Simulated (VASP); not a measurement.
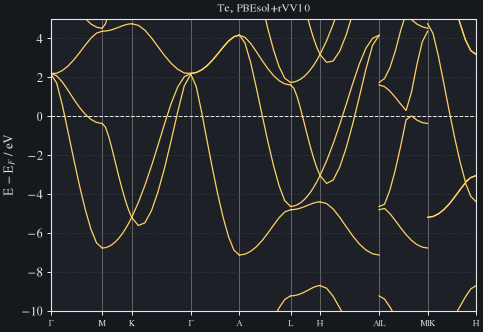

Band structure of Te, space group P6/mmm, 1 atom in the cell, volume scaled by a factor 0.88 (a = 3.259 Å, c = 2.979 Å (hexagonal axes)). VASP 6.6.1; PBEsol+rVV10, VASP PAW PBE potentials, release 64 (Te_GW), no spin polarisation, no spin-orbit coupling, 9×9×9 k mesh, 600 eV cutoff, Gaussian smearing of 0.05 eV. Energies are counted from the Fermi level.

A metal: bands cross the Fermi level along this path. At K the nearest levels lie 5.20 eV below and 4.75 eV above the Fermi level.

The PAW data sets were made with another functional. Spin-orbit coupling is left out, which matters for Te. The cell was built by a generator and needn't be a form met in nature. Bands are joined in order of energy, so crossings between the computed points show as kinks or gaps.

The VASP run behind this took 33 s on one MPI rank of Intel Xeon 6975P-C (Granite Rapids). Launch command: `mpirun -np 1 vasp_std > vasp.out`. The host was shared with other jobs, which can slow a run.
